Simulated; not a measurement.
**LiBe: density, localisation and related maps**

Input

```
crystal:
  lattice:
    - [2.2644816521, 0.0, 0.0]
    - [0.0, 3.75919012, 0.0]
    - [-1.1169629783, 0.0, 5.2311325829]
  atoms:
    - { symbol: Li, position: [0.2563134663, 0.25, 0.3526024065] }
    - { symbol: Li, position: [0.7436865337, 0.75, 0.6473975935] }
    - { symbol: Be, position: [0.2355941353, 0.25, 0.9190760166] }
    - { symbol: Be, position: [0.7644058647, 0.75, 0.0809239834] }
basis:
  ecutwfc: 420
kpoints:
  mp_grid: { grid: [20, 12, 10] }
hamiltonian:
  xc: pbe
scf:
  occupations: { method: gaussian, width: 0.1 }
output:
  forces: true
  stress: true
  eigenvalues: true
  write_density: true
  write_potential: true
  elf: true
  volumetric_format: npy
relax:
  adjacent_minimum: "off"
  f_tol: 0.01
  max_steps: 80
  cell: { stress_tol: 0.05 }
```

Command:

```sh
dft run input.yaml --threads 1 --pin off --max-ram 2560MiB --backend cpu --events-out ev --progress --plain --runs-dir out
```

Below, planes, directions and counts refer to the standardised cell (a = 2.49 Å, b = 2.97 Å, c = 6.66 Å, α = 90.00°, β = 90.11°, γ = 90.00°).

The fields are those of the run's last geometry, not of the input's.

Space group P2₁/m; started from the caesium chloride_221 prototype, which need not be the ambient phase; changed on purpose from its base cell (the structure that the rattled caesium chloride type (Pm-3m, No. 221) fell into).

Method: DFT PBE, scalar-relativistic, plane waves, PAW.

Core electrons are frozen (PAW), and the valence fields are smoothed inside the atomic spheres.

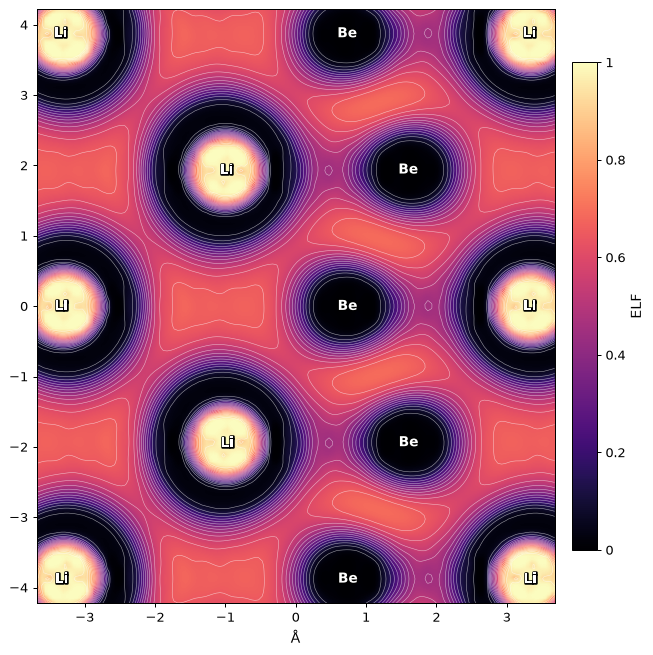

Figure 1. Electron localisation function on the (110) plane of the standardised cell.

Read the bonding off the picture.

Answer.
- The plane passes through Li and Be nuclei.
- Be–Be (2.12 Å): the ELF peaks at about 0.70 between the atoms.
- Li–Be (2.58 Å): the ELF is about 0.45 at the midpoint.
- The features right at Li lie inside the PAW spheres, where the map follows smoothed inner orbitals and isn't to be read closely.

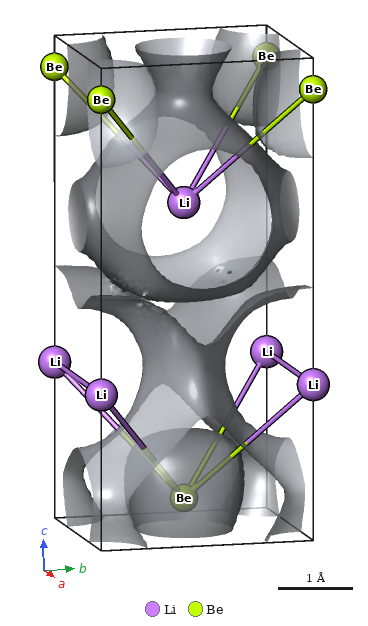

Figure 2. Isosurface of the electron localisation function at 0.55 (grey), seen slightly off an axis. Only the valence region is drawn (cores and ρ < 0.01 e/Å³ removed). Sticks mark near contacts.

Identify the bonds, lone pairs and shells in this picture.

Answer. At this value the surface marks out one network that runs through the whole crystal, counted in one cell of 4 atoms. Any copies at cell faces, edges or corners count once. Along the contacts the grid gives the following. Li–Li (2.49 Å): the ELF is about 0.15 at the midpoint; no localised pair shows between them.

Metal or insulator at this level of theory?

Answer. It has no gap at the Fermi level in this calculation.

A run of the PBE cell relaxation behind this (4 atoms in its input) needed 12 min of wall time on one thread of Arm Neoverse V1, with a peak memory of 0.63 GiB. The host was shared, and the program was a development build.
